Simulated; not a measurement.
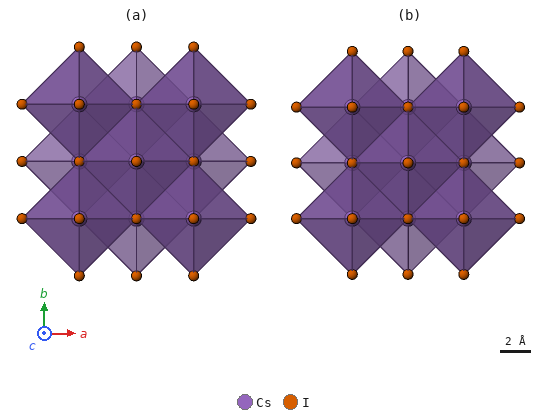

The structure of a crystal of CsI (built on the rocksalt type) before (left) and after (right) a relaxation, at one scale.

Style: polyhedral. Shown: the conventional cell (4 times the calculation's cell), along the c axis. Lengths and directions refer to the drawn axes.

Theory: DFT, PBEsol, plane waves, PAW. Set-up: plane-wave cutoff 420 eV; k-point mesh 6 × 6 × 6; occupations fermi dirac; smearing width 0.02 eV; no spin polarisation; cell and atoms relaxed; force threshold 0.005 eV/Å.

### Summarise the run.

No atom moves by more than 0.005 Å relative to the cell. The volume changes by −7.4 %, with a = b = c 7.842 → 7.642 Å (−2.5 %). Near-neighbour distances that change, for instance: Cs–I 3.921 → 3.821 Å. The space group stays Fm-3m (No. 225). Over 3 accepted moves (4 points after the start) the energy falls by 19.8 meV per cell of the calculation. All forces vanish by symmetry, so only the cell relaxes. The pressure goes from −0.64 to −0.01 GPa. The SCF was repeated once at an unchanged geometry on a basis and grid sized afresh for the cell, which shifted the energy by 0.4 meV per cell of the calculation at most.

Timing: the PBEsol relaxation behind this (2 atoms in its input) took 5 s (wall time) on 2 threads (processor not recorded). The program was a development build.
